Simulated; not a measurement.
```
Ti O
1.0
     4.58900    0.00000    0.00000
     0.00000    4.84900    0.00000
    -0.70820    0.00000    4.63592
Ti O
4 8
Direct
  0.27829 0.04592 0.21096
  0.72171 0.54592 0.28904
  0.72171 0.95408 0.78904
  0.27829 0.45408 0.71096
  0.08680 0.37662 0.29869
  0.91320 0.87662 0.20131
  0.91320 0.62338 0.70131
  0.08680 0.12338 0.79869
  0.43404 0.76399 0.49064
  0.56596 0.26399 0.00936
  0.56596 0.23601 0.50936
  0.43404 0.73601 0.99064
```

Space group P2₁/c; computed pressure about 31 GPa in this cell; computed without spin polarisation.

Computed with DFT, PBE, plane-wave PAW, default files, scalar-relativistic.

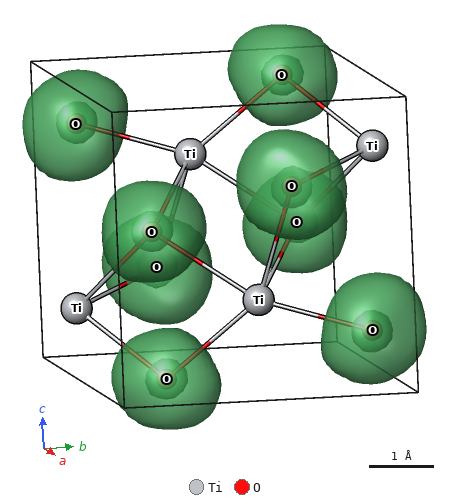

TiO₂. Isosurface of the electron localisation function at 0.65 (green), seen slightly off an axis. Core shells and regions of very low density are left out. Sticks mark near contacts.

In a PAW calculation such maps are meaningful between the atoms, not at the nuclei.

Identify the bonds, lone pairs and shells in this picture.

Answer. At this value the surface marks out eight regions wrapped around O (the valence shell of each), counted in one cell of 12 atoms. Regions shared between cells count once.

Values along some short contacts:
Ti–O (1.86 Å): the ELF peaks at about 0.85 in the valence shell of O, 0.6 Å from its nucleus, and is about 0.25 at the midpoint (no shared electron pair shows on this line). Ti–O (1.90 Å): the ELF peaks at about 0.85 in the valence shell of O, 0.6 Å from its nucleus, and is about 0.25 at the midpoint; no localised pair shows between them.

Does the calculation make it a metal, or give it a gap?

Answer. It is gapped, with a Kohn–Sham gap of 2.5 eV at the computed k-points (the band edges may lie off the mesh, which would make the gap smaller).

The run behind this (12 atoms in its input) took 12 s of wall time on 4 threads of AMD EPYC 9R45 (Zen 5), with a peak memory of 0.92 GiB. Command: `dft run input.yaml --threads 4 --pin off --max-ram 8192MiB --backend cpu --events-out ev --progress --plain --runs-dir out`. The host was shared, and the program was a development build.
